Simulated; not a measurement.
# Rb2Te (antifluorite type): optics runs under varied settings

Which of these optics inputs for Rb2Te (antifluorite type) end well? Each is run as it stands.

Method: plane waves, PAW; the settings change from run to run, as each input shows.

## Step 1: The starting structure

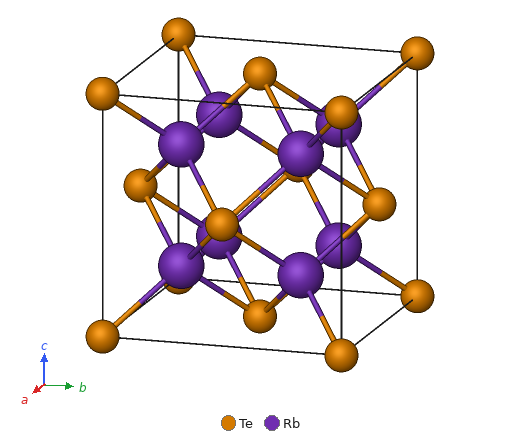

The starting structure, seen slightly off an axis (tellurium orange, rubidium purple). Atoms on the faces are drawn again on the opposite ones. The cell drawn here is the conventional one.

Structure file:

```cif
data_structure
_symmetry_space_group_name_H-M 'Fm-3m'
_symmetry_Int_Tables_number 225
_cell_length_a 8.5523
_cell_length_b 8.5523
_cell_length_c 8.5523
_cell_angle_alpha 90.000
_cell_angle_beta 90.000
_cell_angle_gamma 90.000
_cell_volume 625.54
loop_
_atom_site_label
_atom_site_type_symbol
_atom_site_symmetry_multiplicity
_atom_site_Wyckoff_symbol
_atom_site_fract_x
_atom_site_fract_y
_atom_site_fract_z
_atom_site_occupancy
Te1 Te 4 a 0.00000 0.00000 0.00000 1
Rb1 Rb 8 c 0.25000 0.75000 0.75000 1
```

Cell and atoms come from an earlier r2SCAN relaxation. No run includes spin-orbit coupling, which matters for Te.

For scale, an earlier run with the standard settings (PBE, 4×4×4, gaussian width 0.1 eV, scissors 0 eV) gave ε∞ 4.00; tallest peak of ε₂: 8.9 at 4.30 eV.

## Step 2: Run 1

Input file input.yaml:

```yaml
crystal:
  lattice:
    - [0.0, 4.2761695794, 4.2761695794]
    - [4.2761695794, 0.0, 4.2761695794]
    - [4.2761695794, 4.2761695794, 0.0]
  atoms:
    - { symbol: Te, position: [0.0, 0.0, 0.0] }
    - { symbol: Rb, position: [0.25, 0.25, 0.25] }
    - { symbol: Rb, position: [0.75, 0.75, 0.75] }
kpoints:
  mp_grid: { grid: [2, 2, 2] }
hamiltonian:
  xc: pbesol
scf:
  occupations: { method: fixed }
output:
  optics:
    e_range: [2, 15]
    de: 0.1
    sigma: 0.15
    scissors: 2.5
    scheme: fermi_dirac
    bands: { spectra_wanted_up_to: 15 }
```

Launch:

```sh
> dft run input.yaml --threads 4 --pin off --max-ram 3686MiB --backend cpu --events-out ev --progress --plain --runs-dir out
```

Output:

```text
Warning: RAYON_NUM_THREADS=4 ignored (pool sized by the plan → 4); use --threads N
Engine: dft, aarch64-unknown-linux-gnu
Pseudopotentials: kind: paw
Pseudopotential: Te, paw, valence charge 16, recommended cutoff 420 eV (normal), Te.paw
Pseudopotential: Rb, paw, valence charge 9, recommended cutoff 420 eV (normal), Rb.paw
Functional definition: PBEsol
  exchange = pbesol_x
  correlation = pbesol_c
Crystal: 3 atoms, lattice volume = 156.385 Å³
Basis set: ecut = 420 eV, 3119 PW (Γ)
Bands: 21, of which v1, the nominal top of the filled ones, is band 17 counted from 1 (16 counted from 0)
Symmetry: 48 space group operations
Space group: Fm-3m (ITA 225), of the structure as read, at distance tolerance 5.4e-5 Å
k-points: 3 of 8
Non-local potential: Te, projectors of the file, l = 0: 2, l = 1: 2, l = 2: 2, l = 3: 2
Non-local potential: Rb, projectors of the file, l = 0: 3, l = 1: 2, l = 2: 2
PAW form: soft (Blöchl's): semilocal exchange-correlation on the pseudo side does not see the compensation charge
PAW frozen core: Te, regenerated for the run's functional, and the local potential with it (the file was generated under x = pbe(κ = 0.804, μ = 0.2195149727645171), c = pbe(β = 0.06672455060314922))
PAW frozen core: Rb, regenerated for the run's functional, and the local potential with it (the file was generated under x = pbe(κ = 0.804, μ = 0.2195149727645171), c = pbe(β = 0.06672455060314922))
PAW one-centre angular grid: Te, 590 points (default); XC on 64 Gauss nodes
PAW one-centre angular grid: Rb, 110 points (default); XC on 64 Gauss nodes
Initial density: superposition of atomic densities (neutral atoms: chi_scale 0, normalization atom), corrected by the library's trained network
Initial wavefunctions: pseudopotential atomic-orbital guess
Functional: x = pbesol(κ = 0.804, μ = 0.12345679012345678), c = pbesol(β = 0.046)
SCF iter   1: F=—  HF=-13338.336972 eV  |F-HF|=—  |Δ(HF+E_count)|=         —  Δρ=1.20e-3  dr2=2.20e-3  ethr=1.77e-3  ⟨swp⟩=5.7  Hψ=258  notcnv=0  defer=5
preconditioner: auto → Resta (q_TF=auto, 2.116 Å⁻¹)  ε∞=2.3  [insulator: Δε(μ)=1.827 eV  Ē_g=11.564 eV  n_scr=26 (ndim 8)  ℏωp=13.3 eV  f_vac=0.188  ε∞_Penn≈2.3]
SCF iter   2: F=—  HF=-13338.336947 eV  |F-HF|=—  |Δ(HF+E_count)|=   2.55e-5  Δρ=5.41e-4  dr2=3.60e-4  ethr=6.47e-6  ⟨swp⟩=4.0  Hψ=177  notcnv=0  defer=6
SCF iter   3: F=—  HF=-13338.337044 eV  |F-HF|=—  |Δ(HF+E_count)|=   9.73e-5  Δρ=8.62e-5  dr2=1.41e-5  ethr=1.06e-6  ⟨swp⟩=2.3  Hψ=122  notcnv=0  defer=5
SCF iter   4: F=—  HF=-13338.337090 eV  |F-HF|=—  |Δ(HF+E_count)|=   4.55e-5  Δρ=3.10e-5  dr2=3.23e-6  ethr=4.15e-8  ⟨swp⟩=3.0  Hψ=115  notcnv=0  defer=5
SCF iter   5: F=—  HF=-13338.337138 eV  |F-HF|=—  |Δ(HF+E_count)|=   4.81e-5  Δρ=1.08e-5  dr2=4.91e-7  ethr=9.51e-9  ⟨swp⟩=2.3  Hψ=103  notcnv=0  defer=4
SCF iter   6: F=—  HF=-13338.337139 eV  |F-HF|=—  |Δ(HF+E_count)|=   1.15e-6  Δρ=3.62e-6  dr2=4.35e-8  ethr=1.44e-9  ⟨swp⟩=2.3  Hψ=92  notcnv=0  defer=4
SCF iter   7: F=—  HF=-13338.337139 eV  |F-HF|=—  |Δ(HF+E_count)|=   2.98e-7  Δρ=1.54e-6  dr2=2.03e-9  ethr=1.28e-10  ⟨swp⟩=2.3  Hψ=94  notcnv=0  defer=4
SCF iter   8: F=—  HF=-13338.337139 eV  |F-HF|=—  |Δ(HF+E_count)|=   1.84e-9  Δρ=2.07e-7  dr2=4.81e-11  ethr=5.96e-12  ⟨swp⟩=2.3  Hψ=107  notcnv=0  defer=4
SCF iter   9: F=-13338.337139 eV  HF=-13338.337139 eV  |F-HF|=1.82e-12  |Δ(HF+E_count)|=  2.18e-10  Δρ=2.27e-8  dr2=5.03e-13  ethr=1.00e-12  ⟨swp⟩=7.7  Hψ=262  notcnv=0
SCF 1 converged in 9 iterations: F = -13338.337139 eV  dr2 = 5.03e-13
NSCF: frozen V_eff on 3 k-points
Optics k sum: 0 of 3 k-points
[...]
NSCF: frozen V_eff on 1 k-points
NSCF: frozen V_eff on 1 k-points
WARN: output.optics: on 32 of the rows wanted, those up to 15.000 eV, the energy-loss function is not bounded in the bands left out, and is left empty along some axis. In full: what the bands over the 57 summed would add to eps1, eps2 and the energy-loss function is held between a lower and an upper bound (17 Lanczos steps). eps1, eps2 and their loss function (loss_summed_bands) are given on every row as the summed bands alone make them. Along an axis, on a row where the two bounds hold the loss function to about 1 % of the greater of itself and 0.5 % of |1/eps|, its cell (loss_completed) is given, with the completed eps1 and eps2 that it is formed of (a cell that is left empty reads nan in the table and null in the record). The two bounds hold it so along every axis on 99 of the 131 rows up to 15.000 eV; on the other 32, the lowest at 10.300 eV, those cells are left empty along some axis; the steps ended with no row wanted left that a further step could bound, as where the summed bands' own error is too great, or, of a sum inside the cells of its k-points, where these part, or are assumed to part, too far in what the bands left out add (a denser output.optics.nscf_kmesh narrows that). The run works to bound the rows up to 15.000 eV and no higher ones: a peak of the loss function over that energy may be left empty with no warning. To have the run work for it, set output.optics.bands.spectra_wanted_up_to to a higher energy. perfect_screening_sum, loss_f_sum_n_eff and, beside carriers, perfect_screening_limit are those of loss_summed_bands: over the bounded function the two sums would run over rows that are not all bounded, and lack what the bands left out lay past the top of the energy grid. Bounded is said of the bands left out alone, which are those that the basis at basis.ecutwfc holds: it says nothing of that cutoff, of the k-point mesh, of what the sum inside its cells errs by (eps2_relative_error), of the factors of all_electron_strengths, nor of how far the SCF is converged. The bands left out are taken at the k-points, and what their mean over the points' cells stands off that by is in neither bound: what is assumed of it, which the test of a row counts in, is 0.50 % of |eps| at the most among the values given; a lone k-point or star has no spread of its own, and two or three are taken to part by no less than one; an output.optics.nscf_kmesh whose points fall into four stars or more gives its own (unshifted, two points a side of a simple cubic cell, which gave two of 64 atoms their empty rows back, and three of a face- or body-centred one)
SCF converged after 9 iterations
Free energy (F): -13338.337139 eV
Harris-Foulkes:  -13338.337139 eV  (|F-HF|=1.82e-12)
Internal energy: -13338.337139 eV  (E = F + TS)
E sigma→0 (E₀):  -13338.337139 eV
Fermi energy:    2.769027 eV
--- Per-component energies (eV) ---
  E_band       = -498.493200
  E_kinetic    = 566.984886
  E_local      = -3109.156000  (includes V_loc(G=0)·N_el)
  E_nonlocal   = 41.855748
  E_hartree    = 1418.456098
  E_xc         = -382.292104
  E_vxc        = -377.274456  (∫ρ·V_xc dr)
  E_paw        = -9723.934031  (= ΣΔE_a)
  E_vpaw       = -457.815401  (= ΣTr[D̂ρ^β])
  E_aug_tail   = -0.000202  (compensation charges beyond the density's cutoff)
  E_ewald      = -2150.873692
  E_core_change = 0.622157  (= ΣΔE_core)
  E_smearing   = -0.000000  (= −TS)
  E_closure    = 0.000000  (closes the sum)
  Σ components = -13338.337139   (vs F -13338.337139, Δ=0.00e0)
--- Band table (eV) ---
  k-point 0: bands = ["-31.3911", "-31.3911", "-31.3911", "-31.3877", "-31.3877", "-23.6904", "-23.6534", "-7.8869", "-7.8869", "-7.8869", "-7.7086", "-7.7086", "-7.7086", "-5.7701", "2.5644", "2.5644", "2.5644", "4.5811", "7.0699", "7.0699", "9.0976"]
  k-point 1: bands = ["-31.3911", "-31.3911", "-31.3911", "-31.3877", "-31.3877", "-23.6715", "-23.6715", "-7.9076", "-7.8163", "-7.8091", "-7.8091", "-7.7984", "-7.7984", "-5.5805", "2.1668", "2.6898", "2.6898", "6.4523", "6.8467", "7.3901", "7.3901"]
  k-point 2: bands = ["-31.3911", "-31.3911", "-31.3911", "-31.3877", "-31.3877", "-23.6775", "-23.6651", "-8.0685", "-7.9341", "-7.9341", "-7.6794", "-7.6794", "-7.6565", "-5.5390", "1.9913", "2.7690", "2.7690", "5.7137", "6.6393", "8.0429", "8.3467"]
```

Wall time 4.3 s (4 threads of Arm Neoverse V1, shared host); peak memory 0.65 GiB.

optics.tsv begins:

```
# eps_inf(xx yy zz) = 3.099797 3.099797 3.099797
# eps_inf_bands = all
# eps_inf_summed_bands(xx yy zz) = 3.068696 3.068696 3.068696
# eps_inf_completed(xx yy zz) = 3.099797 3.099797 3.099797
# eps2_relative_error = 0.0102
# eps_inf_relative_error = 0.0057
# f_sum_n_eff(xx yy zz) = 23.341655 23.341655 23.341655 of n_electrons = 34.000000
# n_bands = 57
# n_bands_set_by = photon_energy
# valid_up_to_ev = 19.248906
# least_direct_gap_ev = 2.016767e0 at k(fractional) = 0.000000 0.000000 0.000000, k_point = 0, channel = 0, bands = 16 17 (counted from 0)
```

The dielectric function from optics.tsv (isotropic), one row in 4 (narrow peaks fall between the rows):

```csv
E (eV),ε₂ xx,ε₁ xx
3.70,0.00,3.89
4.10,0.04,4.29
4.50,0.40,4.93
4.90,1.13,5.24
5.30,1.78,5.52
5.70,3.07,5.73
6.10,4.43,4.87
6.50,5.20,4.10
6.90,5.91,1.86
7.30,5.08,0.23
7.70,3.39,-0.65
8.10,2.02,0.13
8.50,2.16,0.95
8.90,2.77,1.02
9.30,3.30,0.12
9.70,2.54,-1.00
10.10,1.07,-0.91
10.50,0.74,-0.16
10.90,0.71,0.16
11.30,0.64,0.33
11.70,0.63,0.56
12.10,0.71,0.69
12.50,0.81,0.69
12.90,0.80,0.62
13.30,0.74,0.53
13.70,0.55,0.52
14.10,0.39,0.61
14.50,0.27,0.76
14.90,0.22,0.93
```

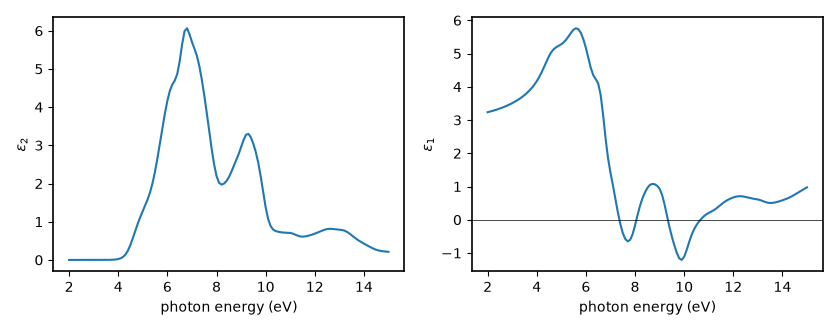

ε₂ and ε₁ against photon energy, from the bands summed.

Tallest peaks of ε₂: 6.1 at 6.80 eV, 3.3 at 9.30 eV.

## Step 3: Run 2

Changes to input.yaml since step 2:

```diff
@@ -10,5 +10,5 @@
 kpoints:
-  mp_grid: { grid: [2, 2, 2] }
+  mp_grid: { grid: [4, 4, 4] }
 hamiltonian:
-  xc: pbesol
+  xc: r2scan
 scf:
@@ -17,7 +17,7 @@
   optics:
-    e_range: [2, 15]
+    e_range: [0.5, 30]
     de: 0.1
-    sigma: 0.15
-    scissors: 2.5
+    sigma: 0.4
+    scissors: 0
     scheme: fermi_dirac
-    bands: { spectra_wanted_up_to: 15 }
+    bands: { spectra_wanted_up_to: 30 }
```

Launch:

```sh
> dft run input.yaml --threads 4 --pin off --max-ram 3686MiB --backend cpu --events-out ev --progress --plain --runs-dir out
```

Output:

```text
Warning: RAYON_NUM_THREADS=4 ignored (pool sized by the plan → 4); use --threads N
[... 2 set-up lines as earlier in the session ...]
Pseudopotential: Te, paw, valence charge 16, recommended cutoff 500 eV (meta_gga), Te.paw
Pseudopotential: Rb, paw, valence charge 9, recommended cutoff 500 eV (meta_gga), Rb.paw
Functional definition: r2SCAN
  parameter k0 = 0.174
  parameter k1 = 0.065
  parameter a1 = 4.9479
  exchange = r2scan_x(k0 = k0, k1 = k1, a1 = a1)
  correlation = r2scan_c
Crystal: 3 atoms, lattice volume = 156.385 Å³
Basis set: ecut = 500 eV, 3943 PW (Γ), exchange–correlation on 180×180×180 points (64 copies of the dense FFT grid, shifted against one another)
Bands: 21, of which v1, the nominal top of the filled ones, is band 17 counted from 1 (16 counted from 0)
[... 2 set-up lines as earlier in the session ...]
k-points: 8 of 64
[... 3 set-up lines as earlier in the session ...]
PAW frozen core: Te, regenerated for the run's functional (the file was generated under x = pbe(κ = 0.804, μ = 0.2195149727645171), c = pbe(β = 0.06672455060314922))
PAW frozen core: Rb, regenerated for the run's functional (the file was generated under x = pbe(κ = 0.804, μ = 0.2195149727645171), c = pbe(β = 0.06672455060314922))
PAW one-centre angular grid: Te, 590 points (default); XC on 160 Gauss nodes
PAW one-centre angular grid: Rb, 302 points (default); XC on 160 Gauss nodes
[... 2 set-up lines as earlier in the session ...]
Functional: x = r2scan, c = r2scan; τ floored in thin density (d = 2e-4 eV/Å³)
SCF iter   1: F=—  HF=-13554.416705 eV  |F-HF|=—  |Δ(HF+E_count)|=         —  Δρ=2.60e-3  dr2=7.78e-3  dr2_τ=2.10e-3  ethr=1.77e-3  ⟨swp⟩=5.0  Hψ=697  notcnv=0  defer=7
preconditioner: auto → Resta (q_TF=auto, 2.116 Å⁻¹)  ε∞=2.2  [insulator: Δε(μ)=2.387 eV  Ē_g=12.324 eV  n_scr=26 (ndim 8)  ℏωp=13.3 eV  f_vac=0.187  ε∞_Penn≈2.2]
SCF iter   2: F=—  HF=-13554.437750 eV  |F-HF|=—  |Δ(HF+E_count)|=   2.10e-2  Δρ=1.68e-3  dr2=2.10e-3  dr2_τ=1.59e-4  ethr=2.29e-5  ⟨swp⟩=4.0  Hψ=398  notcnv=0  defer=13
SCF iter   3: F=—  HF=-13554.438393 eV  |F-HF|=—  |Δ(HF+E_count)|=   6.43e-4  Δρ=2.92e-4  dr2=1.39e-4  dr2_τ=4.78e-5  ethr=6.17e-6  ⟨swp⟩=3.0  Hψ=334  notcnv=0  defer=13
SCF iter   4: F=—  HF=-13554.438368 eV  |F-HF|=—  |Δ(HF+E_count)|=   2.52e-5  Δρ=1.09e-4  dr2=1.33e-5  dr2_τ=2.83e-6  ethr=4.08e-7  ⟨swp⟩=2.0  Hψ=321  notcnv=0  defer=13
SCF iter   5: F=—  HF=-13554.438368 eV  |F-HF|=—  |Δ(HF+E_count)|=   1.25e-7  Δρ=4.14e-5  dr2=1.53e-6  dr2_τ=9.14e-7  ethr=3.92e-8  ⟨swp⟩=2.0  Hψ=319  notcnv=0  defer=13
SCF iter   6: F=—  HF=-13554.438309 eV  |F-HF|=—  |Δ(HF+E_count)|=   5.82e-5  Δρ=6.39e-6  dr2=5.76e-8  dr2_τ=3.59e-9  ethr=4.50e-9  ⟨swp⟩=2.0  Hψ=304  notcnv=0  defer=1
SCF iter   7: F=—  HF=-13554.438309 eV  |F-HF|=—  |Δ(HF+E_count)|=   5.51e-8  Δρ=1.59e-6  dr2=3.15e-9  dr2_τ=1.65e-9  ethr=1.69e-10  ⟨swp⟩=2.0  Hψ=304  notcnv=0  defer=1
SCF iter   8: F=—  HF=-13554.438309 eV  |F-HF|=—  |Δ(HF+E_count)|=   2.96e-9  Δρ=5.38e-7  dr2=2.17e-10  dr2_τ=2.35e-10  ethr=9.26e-12  ⟨swp⟩=2.0  Hψ=304  notcnv=0  defer=1
SCF iter   9: F=—  HF=-13554.438309 eV  |F-HF|=—  |Δ(HF+E_count)|=  2.66e-10  Δρ=1.80e-7  dr2=2.35e-11  dr2_τ=2.69e-12  ethr=1.00e-12  ⟨swp⟩=2.8  Hψ=299  notcnv=0  defer=1
SCF iter  10: F=-13554.438309 eV  HF=-13554.438309 eV  |F-HF|=3.64e-12  |Δ(HF+E_count)|=  3.64e-12  Δρ=1.74e-8  dr2=3.15e-13  dr2_τ=1.18e-14  ethr=1.00e-12  ⟨swp⟩=6.6  Hψ=715  notcnv=0
SCF 1 converged in 10 iterations: F = -13554.438309 eV  dr2 = 3.15e-13
NSCF: frozen V_eff on 8 k-points
Optics k sum: 0 of 8 k-points
[...]
NSCF: frozen V_eff on 1 k-points
output.optics: what the bands over the 126 summed would add to eps1, eps2 and the energy-loss function is held between a lower and an upper bound (3 Lanczos steps). eps1, eps2 and their loss function (loss_summed_bands) are given on every row as the summed bands alone make them. Along an axis, on a row where the two bounds hold the loss function to about 1 % of the greater of itself and 0.5 % of |1/eps|, its cell (loss_completed) is given, with the completed eps1 and eps2 that it is formed of (a cell that is left empty reads nan in the table and null in the record). The two bounds hold it so along every axis on all 296 rows up to 30.000 eV. The run works to bound the rows up to 30.000 eV and no higher ones: a peak of the loss function over that energy may be left empty with no warning. To have the run work for it, set output.optics.bands.spectra_wanted_up_to to a higher energy. perfect_screening_sum, loss_f_sum_n_eff and, beside carriers, perfect_screening_limit are those of loss_summed_bands: over the bounded function the two sums would run over rows that are not all bounded, and lack what the bands left out lay past the top of the energy grid. Bounded is said of the bands left out alone, which are those that the basis at basis.ecutwfc holds: it says nothing of that cutoff, of the k-point mesh, of what the sum inside its cells errs by (eps2_relative_error), of the factors of all_electron_strengths, nor of how far the SCF is converged. The bands left out are taken at the k-points, and what their mean over the points' cells stands off that by is in neither bound: the run's estimate of it, which the test of a row counts in, is 0.01 % of |eps| at the most among the values given; where the mean stood off by over 0.5 % the points' spread read 0.1 to 3 times that
SCF converged after 10 iterations
Free energy (F): -13554.438309 eV
Harris-Foulkes:  -13554.438309 eV  (|F-HF|=3.64e-12)
Internal energy: -13554.438309 eV  (E = F + TS)
E sigma→0 (E₀):  -13554.438309 eV
Fermi energy:    2.575817 eV
--- Per-component energies (eV) ---
  E_band       = -521.636558
  E_kinetic    = 567.096567
  E_local      = -3101.802410  (includes V_loc(G=0)·N_el)
  E_nonlocal   = 34.433941
  E_hartree    = 1418.823702
  E_xc         = -365.299335
  E_vxc        = -414.554374  (∫ρ·V_xc dr)
  E_paw        = -9956.808045  (= ΣΔE_a)
  E_vpaw       = -467.874456  (= ΣTr[D̂ρ^β])
  E_aug_tail   = -0.000037  (compensation charges beyond the density's cutoff)
  E_vtau       = 23.416806  (kinetic-family band-sum trace: ∫τ·v_τ [+ j·A + Jᵃ·Aᵃ] dr)
  E_ewald      = -2150.873692
  E_core_change = -0.008999  (= ΣΔE_core)
  E_smearing   = -0.000000  (= −TS)
  E_closure    = -0.000000  (closes the sum)
  Σ components = -13554.438309   (vs F -13554.438309, Δ=0.00e0)
--- Band table (eV; the first three rows and the last of 8) ---
  k-point 0: bands = ["-32.3760", "-32.3760", "-32.3760", "-32.3718", "-32.3718", "-24.8260", "-24.7892", "-8.4466", "-8.4466", "-8.4466", "-8.2761", "-8.2761", "-8.2761", "-6.2036", "2.3792", "2.3792", "2.3792", "4.8677", "7.3988", "7.3988", "9.4078"]
  k-point 1: bands = ["-32.3761", "-32.3760", "-32.3760", "-32.3718", "-32.3718", "-24.8204", "-24.7944", "-8.4450", "-8.4247", "-8.4247", "-8.3460", "-8.3039", "-8.3039", "-6.1032", "2.1366", "2.4397", "2.4397", "5.7817", "7.4764", "7.4764", "8.2942"]
  k-point 2: bands = ["-32.3761", "-32.3760", "-32.3760", "-32.3718", "-32.3718", "-24.8072", "-24.8071", "-8.4726", "-8.3795", "-8.3729", "-8.3729", "-8.3617", "-8.3617", "-6.0117", "2.0170", "2.5013", "2.5013", "6.9075", "6.9079", "7.6524", "7.6524"]
  k-point 7: bands = ["-32.3761", "-32.3761", "-32.3760", "-32.3718", "-32.3718", "-24.8070", "-24.8070", "-8.6140", "-8.5110", "-8.3731", "-8.3731", "-8.2376", "-8.2357", "-5.9662", "2.2067", "2.2067", "2.5653", "5.9398", "7.6746", "7.6746", "8.3716"]
```

Run time: 21 s. Hardware: 4 threads of Arm Neoverse V1, shared host; peak memory 1.2 GiB.

From the head of optics.tsv:

```
# eps_inf(xx yy zz) = 3.673150 3.673150 3.673150
# eps_inf_bands = all
# eps_inf_summed_bands(xx yy zz) = 3.667964 3.667964 3.667964
# eps_inf_completed(xx yy zz) = 3.673150 3.673150 3.673150
# eps2_relative_error = 0.0010
# eps_inf_relative_error = 0.0040
# f_sum_n_eff(xx yy zz) = 33.651079 33.651079 33.651079 of n_electrons = 34.000000
# n_bands = 126
# n_bands_set_by = photon_energy
# valid_up_to_ev = 38.098317
# least_direct_gap_ev = 2.488488e0 at k(fractional) = 0.000000 0.000000 0.000000, k_point = 0, channel = 0, bands = 16 17 (counted from 0)
```

The dielectric function from optics.tsv (isotropic), one row in 19 (narrow peaks fall between the rows):

```
E (eV)  ε₂ xx  ε₁ xx
  0.50   0.01   3.70
  2.40   0.62   4.67
  4.30   3.35   3.82
  6.20   2.56   0.82
  8.10   1.77  -0.04
 10.00   0.71   0.70
 11.90   0.57   0.71
 13.80   0.29   1.27
 15.70   0.98   1.57
 17.60   1.23   1.13
 19.50   1.01   0.75
 21.40   0.92   0.52
 23.30   0.46   0.18
 25.20   0.19   0.46
 27.10   0.18   0.61
 29.00   0.15   0.63
```

Tallest peaks of ε₂: 4.1 at 5.10 eV, 2.5 at 7.30 eV, 1.3 at 18.00 eV.

## Step 4: How the runs ended

```tsv
run	settings	ended	result	time
1	PBEsol, 2×2×2, fermi-dirac width 0.15 eV, scissors 2.5 eV	converged	ε∞ 3.10; tallest peak of ε₂: 6.1 at 6.80 eV	4.3 s
2	r2SCAN, 4×4×4, fermi-dirac width 0.4 eV, scissors 0 eV	converged	ε∞ 3.67; tallest peak of ε₂: 4.1 at 5.10 eV	21 s
```

In words: 2 converged. Among the runs without a faulty setting ε∞ spans 3.10 (PBEsol, scissors 2.5 eV) to 3.67 (r2SCAN, scissors 0 eV); meshes, bands summed and other settings differ too, as the inputs show. These values shouldn't be quoted for the material: the settings weren't chosen for accuracy.
